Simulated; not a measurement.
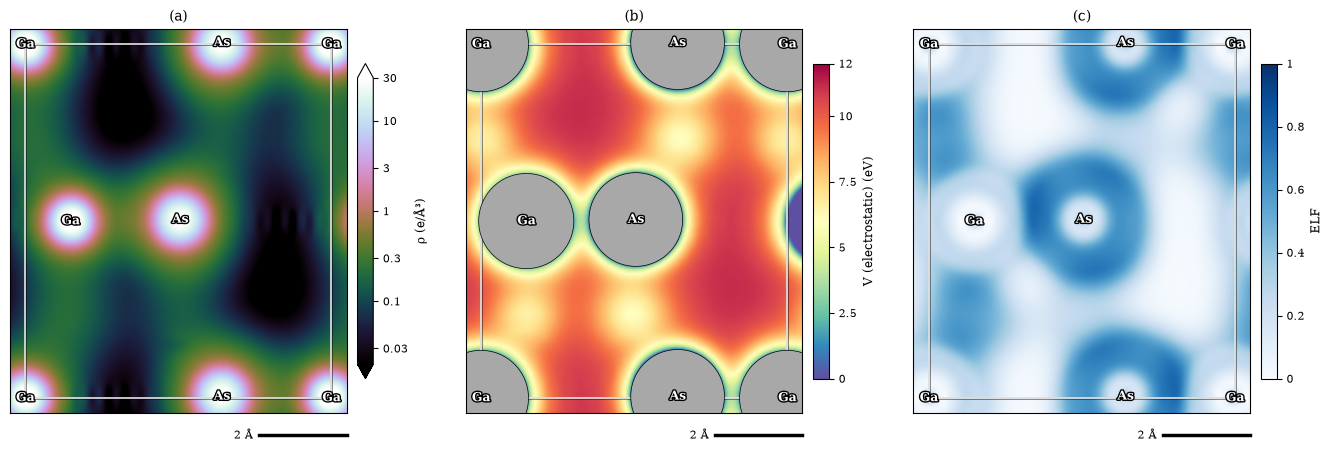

Figure 1: GaAs. (a) valence electron density; (b) electrostatic potential energy of an electron; (c) electron localisation function on the (101) plane of the conventional cell. Grey discs cover the atomic cores in the potential map.

Space group P4₂/mnm; a structure generated by program, which may or may not match a known phase.

Level of theory: DFT PBE, scalar-relativistic, plane waves, PAW.

### What do the fields say about this system?

The plane passes through Ga and As nuclei.
Between the atoms the lowest density in this plane is 0.008 e/Å³.
Outside the cores the potential energy rises away from the atoms and is highest about 2.6 Å from the nearest atoms; its zero is arbitrary.

### What Bader charges does the calculation give?

Electrons move from Ga towards As. Bader charges: Ga +0.68 and As −0.68 e.

Cost: the PBE single point behind this (8 atoms in its input) took 58 s of wall time on 4 threads of Arm Neoverse V2, with a peak memory of 1.5 GiB. The host was shared, and the program was a development build.
